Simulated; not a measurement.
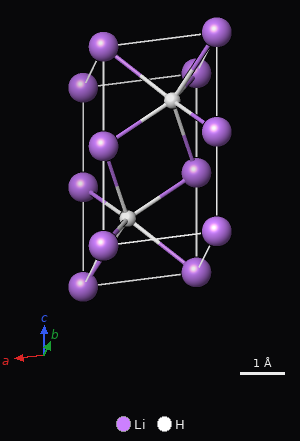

Lattice vibrations of crystalline LiH (a generated structure), at the zone centre. The picture is a ball-and-stick view of the cell of the calculation, seen from a free direction.

Method: DFT PBE, scalar-relativistic, plane waves, PAW.

Input
```yaml
crystal:
  lattice:
    - [2.7811396963, 0.0, 0.0]
    - [-1.3905698481, 2.4085376285, 0.0]
    - [0.0, 0.0, 4.884297695]
  atoms:
    - { symbol: Li, position: [0.0, 0.0, 0.0] }
    - { symbol: Li, position: [0.0, 0.0, 0.5] }
    - { symbol: H, position: [0.6666666667, 0.3333333333, 0.25] }
    - { symbol: H, position: [0.3333333333, 0.6666666667, 0.75] }
basis:
  ecutwfc: 420
kpoints:
  mp_grid: { grid: [12, 12, 6] }
hamiltonian:
  xc: pbe
scf:
  occupations: { method: fixed }
output:
  eigenvalues: true
phonons:
  method: dfpt
  dielectric: true
  rigid_motions: translations
  eigenvectors: true
  qmesh: [3, 3, 2]
  temperatures: { t_max: 1000, t_step: 100 }
  qpath:
    path:
      - [[0.0, 0.0, 0.0], [0.5, 0.0, 0.0], [0.33333333, 0.33333333, 0.0], [0.0, 0.0, 0.0], [0.0, 0.0, 0.5], [0.5, 0.0, 0.5], [0.33333333, 0.33333333, 0.5], [0.0, 0.0, 0.5]]
      - [[0.5, 0.0, 0.5], [0.5, 0.0, 0.0]]
      - [[0.33333333, 0.33333333, 0.5], [0.33333333, 0.33333333, 0.0]]
    npoints: 8
```

Command:
```bash
dft run input.yaml --threads 1 --pin off --max-ram 2048MiB --backend cpu --events-out ev --progress --plain --runs-dir out
```

Frequencies are those without the non-analytic (LO–TO) term.

List the optical modes.

Answer. The calculation's cell holds 4 atoms, so there are 9 optical modes, in 6 levels. The optical modes span E₂u + B₂u + E₁u + A₂u + E₂g + B₁g. No level is unstable.

```csv
level,symmetry,frequency (cm⁻¹),activity
1,E₂u,115,silent
2,B₂u,595,silent
3,E₁u,600,infrared-active
4,A₂u,617,infrared-active
5,E₂g,709,Raman-active
6,B₁g,1071,silent
```

The displacement patterns (one member of each degenerate set):

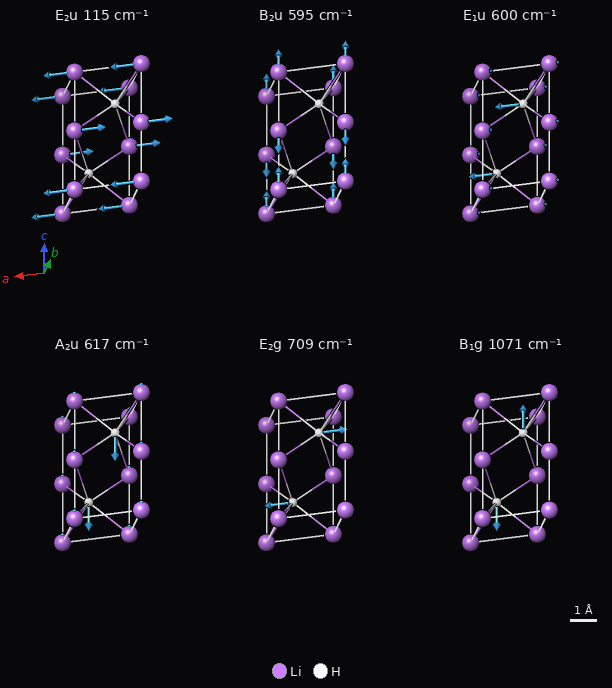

Timing: the PBE phonon run behind this took 83 s of wall time on one thread of Intel Xeon 6975P-C (Granite Rapids), with a peak memory of 0.66 GiB. The host was shared with other jobs. The program was a development build.
